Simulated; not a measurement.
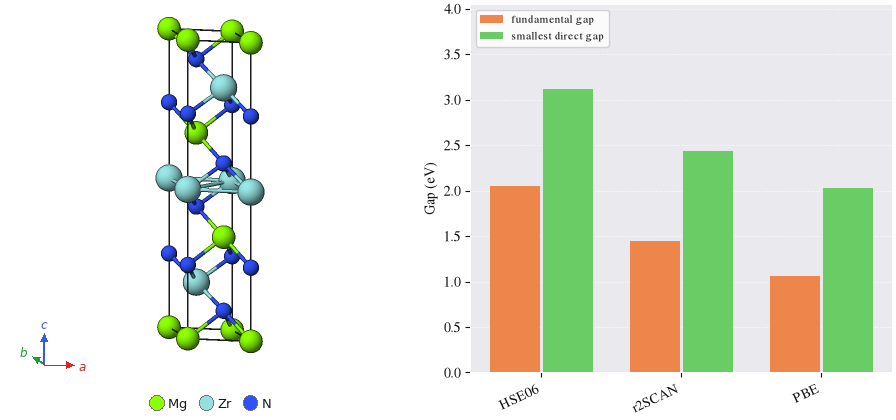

Gaps of MgZrN$_{2}$, space group R-3m (No. 166), 4 atoms in the cell, uniaxial (z) strain −2.0%, at several levels of theory on one cell (plane waves and PAW; edges over the mesh and the special points).

Q: How does the gap depend on the level, and does its kind change?

A: In rising order: PBE 1.07 eV, r2SCAN 1.44 eV and HSE06 2.05 eV. It is indirect at every level.

Wall-clock times with 4 atoms in the input: PBE single point, 1.7 s; r2SCAN single point, 3.2 s; HSE06 single point, 59 s. They ran on 2 threads (processor not recorded). This isn't a like-for-like benchmark. The program was a development build.
